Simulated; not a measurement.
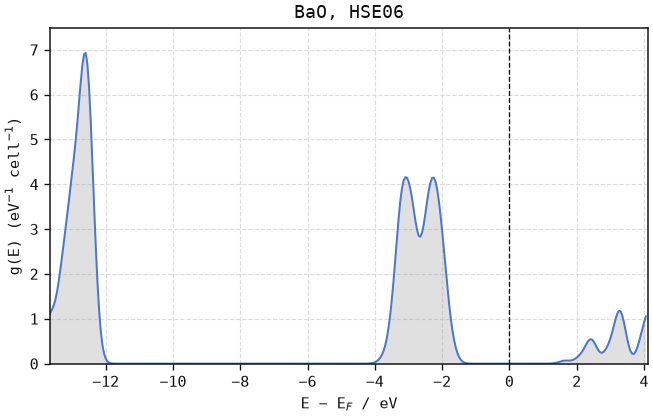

Density of states. Energies are counted from the Fermi level, put mid-gap where there is a gap. The curve is built from the levels of the k mesh with Gaussians 0.4 eV wide, which also blur the band edges.

System: BaO, space group Fm-3m, 2 atoms in the cell, rocksalt type, hydrostatic strain −0.3%.

```yaml
crystal:
  lattice:
    - [0.00000, 2.76335, 2.76335]
    - [2.76335, 0.00000, 2.76335]
    - [2.76335, 2.76335, 0.00000]
  atoms:
    - { symbol: Ba, position: [0.00000, 0.00000, 0.00000] }
    - { symbol: O, position: [0.50000, 0.50000, 0.50000] }
```

Method: DFT, HSE06, plane waves, PAW, no spin polarisation, 6×6×6 k mesh, 420 eV cutoff.

Is there a gap at the Fermi level, and how wide?

There is a gap; over the k points computed it is 3.29 eV (direct among those points).

How wide is the upper valence band?

The upper group of valence states starts about 2.1 eV under the valence-band top (which lies at −1.6 eV on this axis), with a gap beneath it; it holds about 6 electrons a cell.

Where is the tallest peak of the filled states in the window?

Within the window shown, the tallest peak of the filled states lies 10.9 eV under the valence-band top, at about 6.9 states per eV and cell.

Time and hardware: the HSE06 single point behind this (2 atoms in its input) needed 59 s of wall time on 4 threads of Arm Neoverse N1. Command: `dft run input.yaml --threads 4 --pin off --max-ram 3686MiB --backend cpu --events-out ev --progress --plain --runs-dir out`. The host was shared, and the program was a development build.
